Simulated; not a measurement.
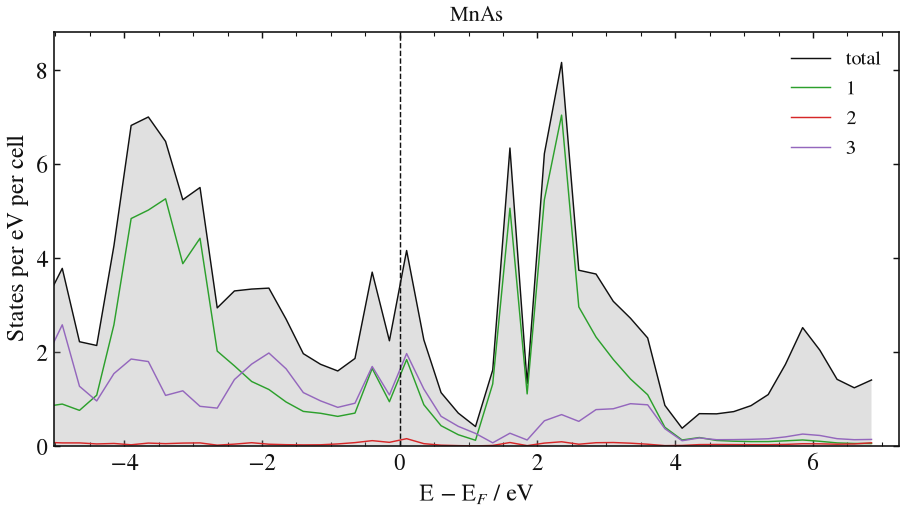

Density of states. Energies are counted from the Fermi level. The partial curves are projected on Löwdin-orthogonalised atomic shells.

The material is MnAs, space group Fm-3m (No. 225), 4 atoms in the cell; a = 6.41 Å, b = 6.41 Å, c = 6.41 Å, α = 33.56°, β = 33.56°, γ = 33.56°.

Computed with an electronic-structure code: DFT with r2SCAN, PAW plane waves, spin-polarised, 6×6×6 k mesh, 500 eV cutoff, Fermi-Dirac smearing of 0.024 eV.

### Assign each number in the legend. The candidates: As 4p, As 4s, Mn 3d.

1 is Mn 3d; 2 is As 4s; 3 is As 4p.

### Metal or insulator, and how many states lie at the Fermi level?

It is a metal. The density of states at the Fermi level is about 3.2 per eV and cell (mean within 0.25 eV), or 0.8 per atom.

This magnetic state lies 193 meV an atom above the lowest one found. The structure was built from a prototype or by substitution, so it need not be a known phase.

Cost: the run behind this (4 atoms in its input) took 69 s on one thread (processor not recorded). The program was a development build.
